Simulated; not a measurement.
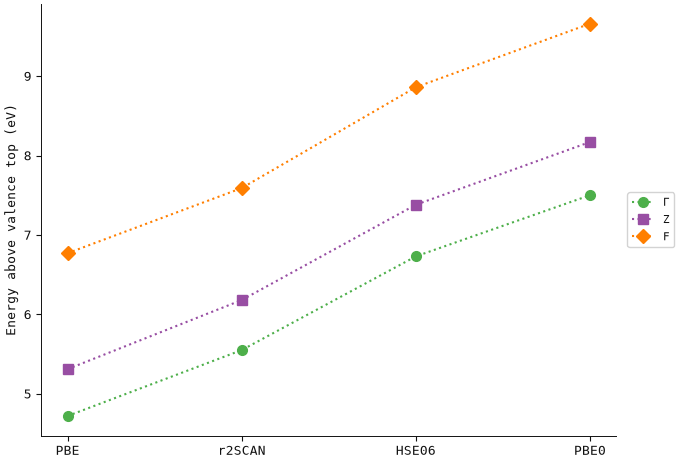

Lowest conduction level at each named k point, counted from the valence-band top at F, by several methods on one cell of B₂O₃, space group R-3c, 10 atoms in the primitive cell, relaxed with r2SCAN; a = 4.363 Å, c = 18.547 Å (hexagonal axes). All runs are without spin-orbit coupling and carry no moments. In reduced coordinates of the cell that was run, Z is (0.5, 0.5, 0.5) and F is (0.5, 0.5, 0). The cell is at 5 GPa in PBE.

Q: Does HSE06 shift these levels rigidly from PBE?

A: The shifts are +2.01 eV at Γ, +2.07 eV at Z and +2.09 eV at F, and at points that aren't plotted +2.13 eV (L), +2.17 eV (B) and +2.17 eV (Q): over the named points that both runs hold, a spread of 0.16 eV on a mean of 2.11 eV, so one shift describes them well.

Q: How do the methods rank at Γ?

A: From low to high: PBE 4.72, r2SCAN 5.55, HSE06 6.73, PBE0 7.50 eV.

Q: Do the methods agree on which of these conduction levels is lowest?

A: Yes: all put it at Γ.

| method | program | Γ (eV) | Z (eV) | F (eV) |
| --- | --- | --- | --- | --- |
| PBE | unnamed code | 4.72 | 5.31 | 6.77 |
| r2SCAN | unnamed code | 5.55 | 6.18 | 7.59 |
| HSE06 | unnamed code | 6.73 | 7.38 | 8.86 |
| PBE0 | unnamed code | 7.50 | 8.17 | 9.66 |

Settings. PBE: built-in PAW set, 8×8×8 k mesh, 420 eV cutoff, Fermi-Dirac smearing of 0.02 eV. r2SCAN: built-in PAW set, 8×8×8 k mesh, 500 eV cutoff, fixed occupations. HSE06: built-in PAW set, 4×4×4 k mesh, 420 eV cutoff, fixed occupations. PBE0: built-in PAW set, 4×4×4 k mesh, 420 eV cutoff, fixed occupations.

The usual form of B2O3 is a glass or trigonal α-B2O3. r2SCAN, HSE06 and PBE0: the PAW data sets were made with another functional. LDA, GGA and most meta-GGA functionals understate gaps. HSE06 and PBE0: the k mesh is coarse, so the values aren't converged, least of all with exact exchange. In reduced coordinates of the cell that was run, L is (0.5, 0, 0), B is (0.806, 0.5, 0.194) and Q is (0.653, 0.347, 0).

Wall times with 10 atoms in the input: PBE band structure, 6 s on 2 threads; r2SCAN single point, 12 s on 2 threads; HSE06 single point, 28 s on one NVIDIA H100 GPU, with 2 threads; PBE0 single point, 31 s on one NVIDIA H100 GPU, with 2 threads. They ran on 2 threads of AMD EPYC 7R13 (Zen 3), plus one NVIDIA H100 GPU for 2 of the runs. The times give a sense of scale, and aren't a controlled comparison. The hosts were shared with other jobs. The program was a development build.
